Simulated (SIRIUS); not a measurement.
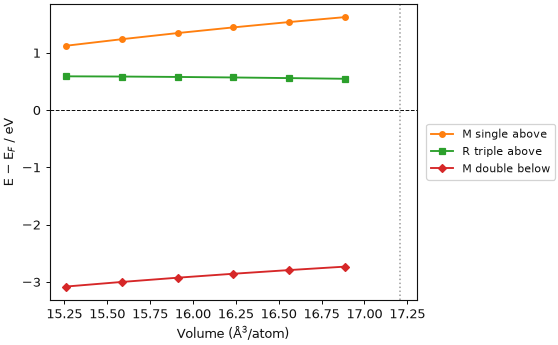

Levels at named k points against volume, from the Fermi level of each run. Each is named by its point, its degeneracy (spin aside) and its side of the Fermi level at the middle volume, where it is the nearest level on that side. One run is left out (dotted line).

System: simple cubic Si, space group Pm-3m, 1 atom in the cell. The cell is scaled at fixed shape and fractional positions; at the middle volume, cubic a = 2.532 Å. SIRIUS; PBEsol, all-electron FP-LAPW, no spin polarisation, no spin-orbit coupling, 10×10×10 k mesh, Fermi-Dirac smearing of 0.05 eV.

| volume | M single above (eV) | R triple above (eV) | M double below (eV) |
| --- | --- | --- | --- |
| 15.26 Å³/atom | 1.12 | 0.59 | −3.08 |
| 15.59 Å³/atom | 1.24 | 0.59 | −3.00 |
| 15.91 Å³/atom | 1.35 | 0.58 | −2.92 |
| 16.23 Å³/atom | 1.45 | 0.57 | −2.86 |
| 16.56 Å³/atom | 1.54 | 0.56 | −2.79 |
| 16.88 Å³/atom | 1.62 | 0.55 | −2.73 |

**Estimate the levels at 17.21 Å³/atom.**

Fits against the logarithm of the volume give +1.73 eV for M single above, +0.54 eV for R triple above and −2.66 eV for M double below. The run gives +1.71, +0.54 and −2.68 eV; the largest miss is 0.02 eV.

**Does any of these levels cross the Fermi level?**

No: each stays on its side over the whole range; the nearest approach is 0.54 eV.

The k mesh is thin for a metal, so its Fermi level is uncertain. The cell was built by a generator and needn't be a form met in nature. The Fermi level is that of this mesh and smearing.

Cost: 7 timed runs behind this (PBEsol equation of state) took 11 to 12 s of wall time each (median 11 s), on one thread of Arm Neoverse V1. The hosts were shared, so the times are rough.
